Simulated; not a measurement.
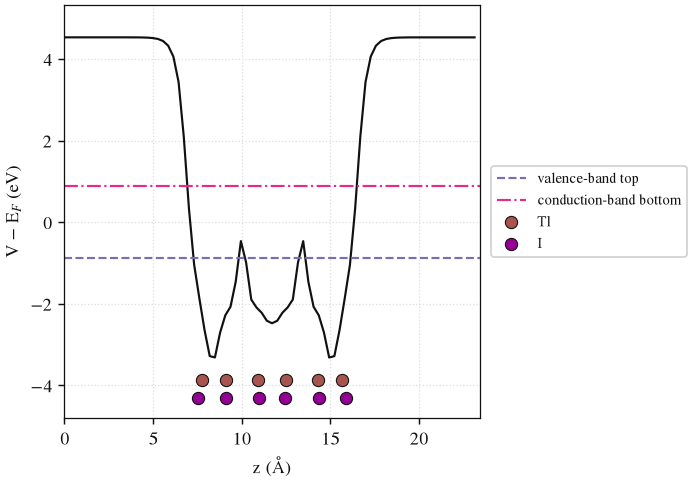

Plane-averaged electrostatic potential energy of an electron across the slab; circles at the bottom mark the heights of the atoms. System: a (211) slab cut from TlI (Pm-3m), ended by TlI planes, 12 atoms in the cell. Level of theory: DFT PBEsol, scalar-relativistic, plane waves, PAW, no spin polarisation, 5×4×1 k mesh, Gaussian smearing of 0.05 eV.

From the vacuum level at the right face the ionisation potential is 5.42 eV and the electron affinity 3.65 eV; the left face gives the same. The slab's gap, their difference before rounding, is 1.77 eV. The two vacuum levels agree, so the slab has no net dipole along its normal. The outermost atoms are 8.3 Å apart, which leaves 15.1 Å of vacuum in a cell 23.4 Å high.

Spin-orbit coupling is left out, which matters for Tl and I.

Run time: the PBEsol single point behind this (12 atoms in its input) took 6.1 min of wall time on 4 threads of Arm Neoverse V2, with a peak memory of 4.9 GiB. The host was shared, so the time is rough. The program was a development build.
